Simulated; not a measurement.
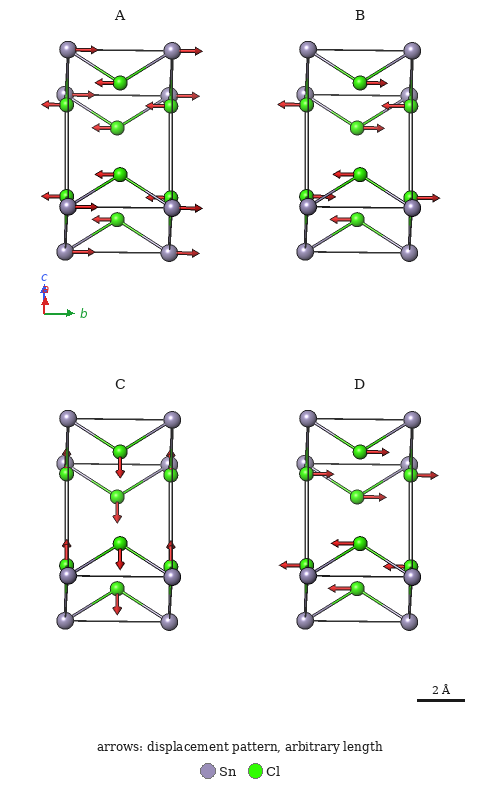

Four optical modes of a crystal of SnCl4 (a generated structure) at the zone centre, in no order (one member of each degenerate set). The red arrows are the displacements of the atoms (eigenvector over the root of the mass), of arbitrary overall length and sign. Style: ball-and-stick. Shown: the cell of the calculation, from a free direction.

Computed with an electronic-structure code, DFT PBE, scalar-relativistic, plane waves, PAW. Settings: plane-wave cutoff 420 eV; k-point mesh 8 × 8 × 6; occupations fermi dirac; smearing width 0.15 eV; no spin polarisation.

The frequencies depend somewhat on the k-mesh and the smearing.

### Order them from the lowest to the highest frequency (imaginary ones first).

D (97i cm⁻¹), A (38i cm⁻¹), C (25i cm⁻¹), B (167 cm⁻¹). D, E_g: The Sn atoms stay at rest; all motion is along b; atoms of one kind move against one another, with no net shift of their sublattice; it stretches the shortest Cl–Sn bonds (2.74 Å). A, E_u: The Sn sublattice moves against the Cl sublattice, along b; it stretches the shortest Cl–Sn bonds (2.74 Å); the kinetic energy is shared as Sn 54 %, Cl 46 %. C, B₂u: The Sn atoms stay at rest; all motion is along c; atoms of one kind move against one another, with no net shift of their sublattice. B, E_g: The Sn atoms stay at rest; all motion is along b; atoms of one kind move against one another, with no net shift of their sublattice; it stretches the shortest Cl–Sn bonds (2.74 Å). The crystal is metallic in this run.

Run time: the PBE phonon run behind this needed 7.6 min of wall time on one thread of Intel Xeon Platinum 8488C (Sapphire Rapids), with a peak memory of 1.3 GiB. Command: `dft run input.yaml --threads 1 --pin off --max-ram 2048MiB --backend cpu --events-out ev --progress --plain --runs-dir out`. The host was shared, so the time is rough. The program was a development build.
